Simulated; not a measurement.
**PtS2: density, localisation and related maps**

Input

```
crystal:
  lattice:
    - [5.202754719, 0.0, 0.0]
    - [0.0, 5.202754719, 0.0]
    - [0.0, 0.0, 5.202754719]
  atoms:
    - { symbol: Pt, position: [0.0, 0.0, 0.0] }
    - { symbol: Pt, position: [0.5, 0.5, 0.5] }
    - { symbol: S, position: [0.75, 0.75, 0.75] }
    - { symbol: S, position: [0.25, 0.25, 0.75] }
    - { symbol: S, position: [0.75, 0.25, 0.25] }
    - { symbol: S, position: [0.25, 0.75, 0.25] }
basis:
  ecutwfc: 420
kpoints:
  mp_grid: { grid: [8, 8, 8] }
hamiltonian:
  xc: pbe
scf:
  occupations: { method: gaussian, width: 0.1 }
output:
  forces: true
  stress: true
  eigenvalues: true
  write_density: true
  write_potential: true
  elf: true
  volumetric_format: npy
relax:
  adjacent_minimum: "off"
  f_tol: 0.01
  max_steps: 80
  cell: { stress_tol: 0.05 }
```

Command:

```sh
dft run input.yaml --threads 1 --pin off --max-ram 2560MiB --backend cpu --events-out ev --progress --plain --runs-dir out
```

Below, planes, directions and counts refer to the conventional cell (a = 5.21 Å, b = 5.21 Å, c = 5.21 Å, α = 90.00°, β = 90.00°, γ = 90.00°).

The fields are those of the run's last geometry, not of the input's.

Space group Pn-3m; a structure generated by program, which may or may not match a known phase.

Computed with DFT PBE, scalar-relativistic, plane waves, PAW.

Core electrons are frozen (PAW), and the valence fields are smoothed inside the atomic spheres.

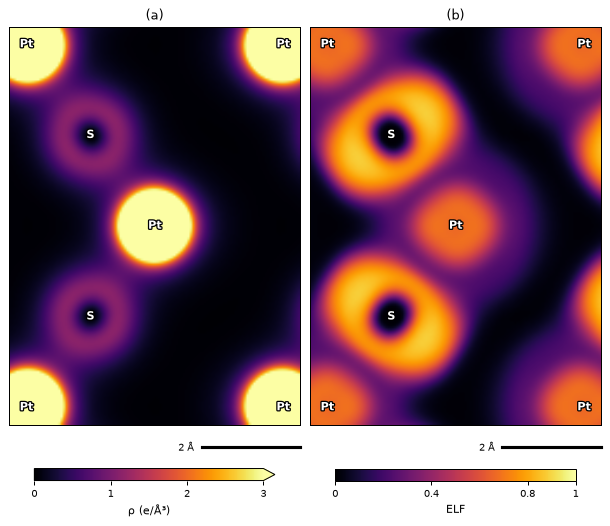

Figure 1. (a) valence electron density; (b) ELF on the (101) plane of the conventional cell.

Question: Interpret the plot.

Answer: Atoms in the plane: Pt and S.
Pt–S (2.25 Å): ρ at the midpoint is about 0.82 e/Å³; the ELF peaks at about 0.75 in the valence shell of S, 0.7 Å from its nucleus, and is about 0.40 at the midpoint.
Between the atoms the lowest density in this plane is 0.02 e/Å³.
The features right at Pt lie inside the PAW spheres, where the map follows smoothed inner orbitals and isn't to be read closely.

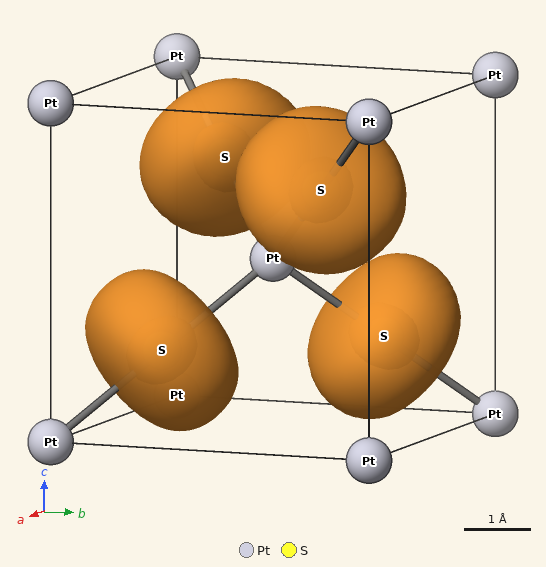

Figure 2. Isosurface of the electron localisation function at 0.65 (orange), seen slightly off an axis. Core shells and regions of very low density are left out. Sticks mark near contacts.

Question: Where are the electrons localised?

Answer: The ELF exceeds this value in four regions wrapped around S (the valence shell of each), counted in one cell of 6 atoms. Any copies at cell faces, edges or corners count once.

Question: Does the calculation give a band gap?

Answer: It has no gap at the Fermi level in this calculation; for some compounds with open d or f shells that is a failure of the functional, or of the magnetic order tried, and not a property.

Run time: the PBE cell relaxation behind this (6 atoms in its input) needed 31 s (wall time) on one thread of Arm Neoverse V2, with a peak memory of 0.44 GiB. The host was shared, and the program was a development build.
